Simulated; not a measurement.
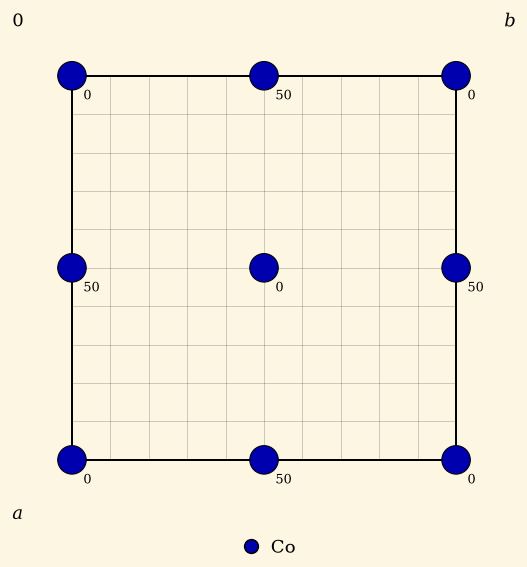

Plan of a unit cell projected along c (a down the page, b across); the numbers are heights in hundredths of c, and atoms on the cell's edges are repeated. The grid marks tenths of a and b. Source: the input geometry of an electronic-structure calculation (not necessarily at equilibrium); the starting structure was generated, so it need not be a known form of this composition. The drawing is computed from the coordinates (standard cell, symmetry found to 0.002 Å).

a = 3.486 Å, b = 3.486 Å, c = 3.486 Å, α = 90.00°, β = 90.00°, γ = 90.00°.

What does the cell contain?

Answer. 4 Co: Co, Z = 4.

Which space group?

Answer. Fm-3m, No. 225, face-centred cubic.

Give the independent sites, coordinates to two places.

Answer.
| atom | site | symmetry | x | y | z |
| --- | --- | --- | --- | --- | --- |
| Co | 4a | m-3m | 0.00 | 0.00 | 0.00 |

Timing: the run behind this took 1.9 s on 2 threads of Intel Xeon Platinum 8488C (Sapphire Rapids). The host was shared with other jobs. The program was a development build.
